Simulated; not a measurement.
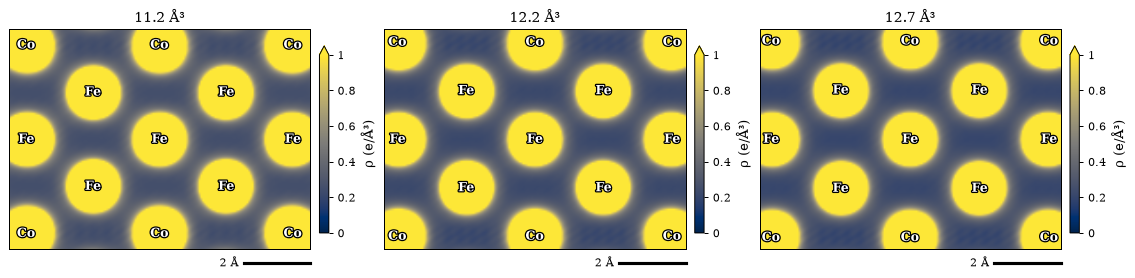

Fe$_{3}$Co. The valence pseudo-density of cells scaled evenly to different volumes (given per atom above each panel), on the (11̄0) plane of each (indices in the axes of the cell below), at one length scale and on one colour scale.

A structure generated by program, which may or may not match a known phase; spin-polarised.

The calculation used an electronic-structure code, DFT PBE, scalar-relativistic, plane waves, PAW.

The largest cell:

```cif
data_structure
_symmetry_space_group_name_H-M 'P 1'
_symmetry_Int_Tables_number 1
_cell_length_a 4.1572
_cell_length_b 4.1572
_cell_length_c 4.1572
_cell_angle_alpha 60.000
_cell_angle_beta 60.000
_cell_angle_gamma 60.000
_cell_volume 50.80
loop_
_atom_site_label
_atom_site_type_symbol
_atom_site_fract_x
_atom_site_fract_y
_atom_site_fract_z
_atom_site_occupancy
Fe1 Fe 0.50000 0.50000 0.50000 1
Fe2 Fe 0.25000 0.25000 0.25000 1
Fe3 Fe 0.75000 0.75000 0.75000 1
Co1 Co 0.00000 0.00000 0.00000 1
```

| volume (Å³/atom) | Fe–Co contact in the plane (Å) | ρ at its midpoint (e/Å³) | pressure (GPa) | largest moment (μB) | 
| --- | --- | --- | --- | --- |
| 11.20 | 2.441 | 0.366 | 6.0 | 2.61 | 
| 11.55 | 2.466 | ? | ? | ? | 
| 12.24 | 2.515 | 0.316 | −9.8 | 2.71 | 
| 12.70 | 2.546 | 0.300 | −14.7 | 2.75 | 

> What values belong in the row with question marks?

Over the known rows ln ρ falls by 1.91 per Å of Fe–Co distance (a least-squares line), which gives 0.348 e/Å³ at 2.466 Å; the calculation gives 0.346 e/Å³. For the pressure, a straight line in volume between the neighbouring rows gives 0.7 GPa; the calculation gives 0.0, lower because pressure rises ever faster on compression. For the largest moment, a straight line in volume between the neighbouring rows gives 2.64 μB; the calculation gives 2.65.

Wall-clock times with 4 atoms in the input: PBE single point (3 runs), 23 to 26 s each; PBE cell relaxation, 69 s. They ran on 4 threads of AMD EPYC (Zen 3). Launch command: `dft run input.yaml --threads 4 --pin off --max-ram 8192MiB --backend cpu --events-out ev --progress --plain --runs-dir out`. Each time covers all that its run computed. The hosts were shared, and the program was a development build.
